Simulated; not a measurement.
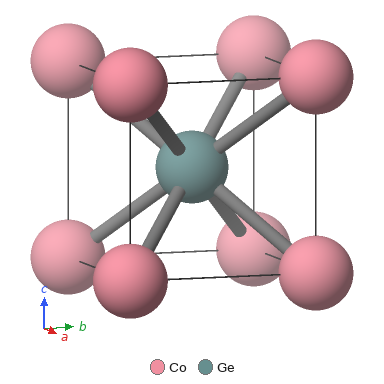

System: CoGe, space group P4/mmm (No. 123) (cell built by us, not taken from a database). The picture shows the cell.

Starting cell:
```xyz
2
Lattice="2.8617 0.0000 0.0000 0.0000 2.8617 0.0000 0.0000 0.0000 2.8919" Properties=species:S:1:pos:R:3 pbc="T T T"
Co    0.0000    0.0000    0.0000
Ge    1.4308    1.4308    1.4460
```

One of the inputs:
```
crystal:
  lattice:
    - [2.8616935883, 0.0, 0.0]
    - [0.0, 2.8616935883, 0.0]
    - [0.0, 0.0, 5.7838214939]
  atoms:
    - { symbol: Co, position: [1.0, 0.0, 0.0], spin: 2.0 }
    - { symbol: Ge, position: [0.5, 0.5, 0.25] }
    - { symbol: Co, position: [1.0, 0.0, 0.5], spin: -2.0 }
    - { symbol: Ge, position: [0.5, 0.5, 0.75] }
basis:
  ecutwfc: 420
kpoints:
  mp_grid: { grid: [14, 14, 7] }
hamiltonian:
  xc: pbesol
scf:
  occupations: { method: gaussian, width: 0.1 }
  lower_state_search: "off"
output:
  forces: true
  stress: true
  eigenvalues: true
  populations: true
magnetization:
  spin_polarized: true
```

Run as:
```bash
dft run input.yaml --threads 1 --pin off --max-ram 2560MiB --backend cpu --events-out ev --progress --plain --runs-dir out
```

How it was computed, with an electronic-structure code: several magnetic starts of one crystal ranked at fixed atoms, signs over the magnetic atoms (u up, d down), a propagation vector with a half doubling the cell with reversed moments; plane-wave DFT of a periodic cell. Level: PBEsol.

- cell charge: 0 e
- exact exchange fraction: 0
- potentials: PAW default
- wave cutoff: 420 eV
- k mesh: 14x14x14
- k shift: none
- occupation rule: Gaussian
- occupation width: 0.1 eV

The k mesh is that of the cell as given; doubled cells use half as many points along the doubled vectors; key: 1 = non-magnetic; 2 = parallel large; 3 = antiferromagnetic doubled q=(0 0 1/2); 4 = antiferromagnetic doubled q=(0 1/2 0); 5 = antiferromagnetic doubled q=(0 1/2 1/2).

What does the calculation give for the energy above the lowest of each magnetic start?

No. 5 ended non-magnetic. Among these starts the lowest is no. 2; the next, no. 3, is 14.3 meV/atom higher.

| magnetic start | energy above the lowest (meV/atom) | largest site moment (μB) | final order |
| --- | --- | --- | --- |
| no. 1 | 17.5 | 0.000 | non-magnetic |
| no. 2 | 0.0 | 0.687 | ferromagnetic |
| no. 3 | 14.3 | 0.442 | antiferromagnetic |
| no. 4 | 15.7 | 0.383 | antiferromagnetic |
| no. 5 | 17.5 | 0.000 | non-magnetic |

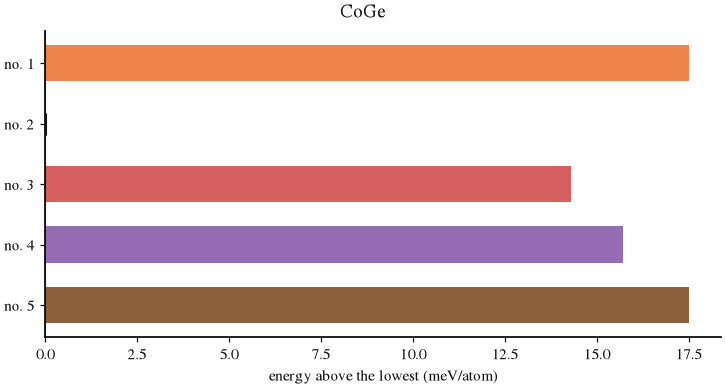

Limits of the calculation: in some of the runs the starting moments died away.

Wall-clock times: PBEsol cell relaxation (2 atoms), 60 s; PBEsol single point (4 runs, 2 to 4 atoms), 29 to 79 s each. They ran on one thread of Intel Xeon at 2.7 GHz. The times give a sense of scale, and aren't a controlled comparison. The hosts were shared with other jobs. The program was a development build.
